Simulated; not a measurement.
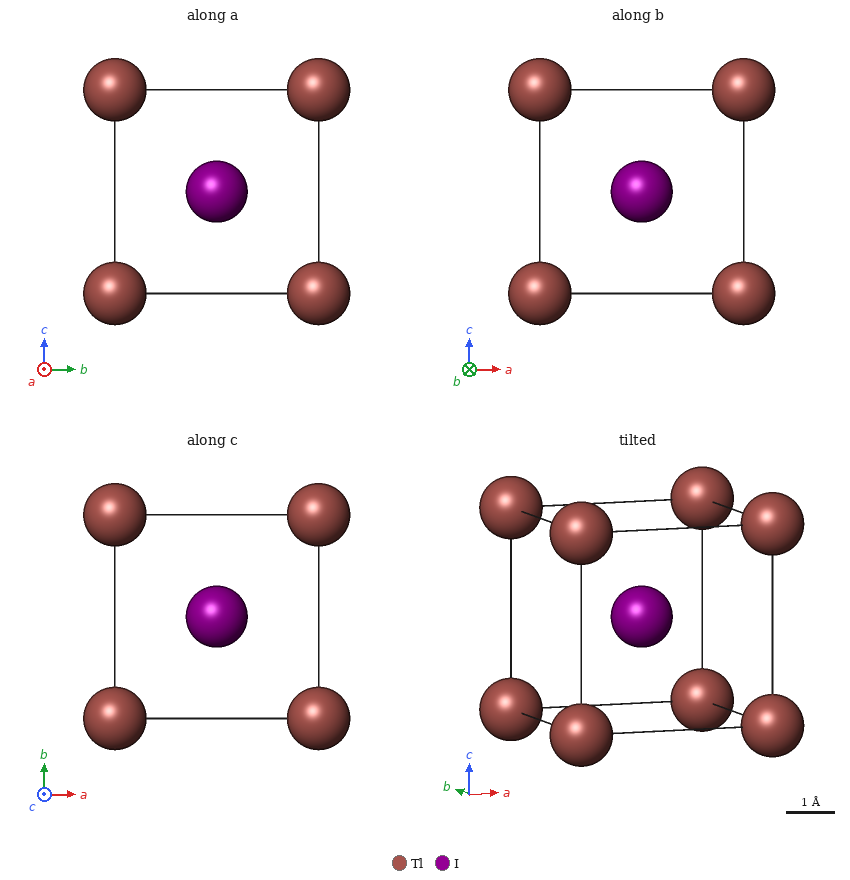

An orthographic spheres-only view of the structure, along the a axis, along the b axis, along the c axis and slightly off an axis. The conventional unit cell is drawn as a box.

Lattice parameters: a = 4.2731 Å, b = 4.2731 Å, c = 4.2731 Å, α = 90.000°, β = 90.000°, γ = 90.000°.

**Transcribe the picture into a CIF in P1 with every atom of the cell.**

```cif
data_structure
_symmetry_space_group_name_H-M 'P 1'
_symmetry_Int_Tables_number 1
_cell_length_a 4.2731
_cell_length_b 4.2731
_cell_length_c 4.2731
_cell_angle_alpha 90.000
_cell_angle_beta 90.000
_cell_angle_gamma 90.000
_cell_volume 78.02
loop_
_atom_site_label
_atom_site_type_symbol
_atom_site_fract_x
_atom_site_fract_y
_atom_site_fract_z
_atom_site_occupancy
Tl1 Tl 0.0000 0.0000 0.0000 1
I1 I 0.5000 0.5000 0.5000 1
```

Origin of the cell: a structure type known for this compound. The cell was then strained or its atoms displaced on purpose. A calculation with the program used it as input.

Cost: the r2SCAN single point behind this (2 atoms in its input) took 3.1 s (wall time) on 2 threads of Arm Neoverse V1, with a peak memory of 0.47 GiB. The host was shared, and the program was a development build.
